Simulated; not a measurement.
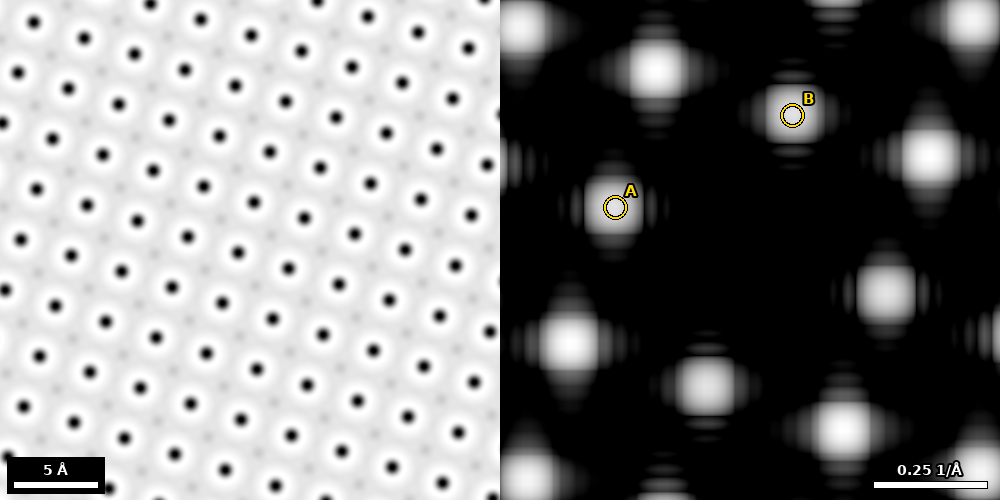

Phase-contrast TEM-like image of a crystal. Simulated in the weak-phase-object approximation with neutral-atom potentials: 300 kV, Cs = 10 µm, defocus −53 Å (negative is underfocus), defocus spread 12 Å, aperture 1.62 1/Å.

The right panel is the modulus of the image's Fourier transform on a logarithmic scale.

Q: Which lattice spacings do the marked spots stand for, and what angle do A and B enclose?

A: 3.2 Å, B: 3.2 Å; A and B enclose about 90°.

The crystal is LiIn (P4/mmm, No. 123) along [001]; the spots are (100) and (0 -1 0). Structure used: the end point of a relaxation (final pressure about -2.4 GPa) with the program, DFT, PAW plane waves, r2scan; the starting structure was generated, so it need not be a known form of this composition.

Cost: the run behind this (4 atoms in its input) needed 25 s of wall time on 2 threads of Arm Neoverse V2. The host was shared, and the program was a development build.
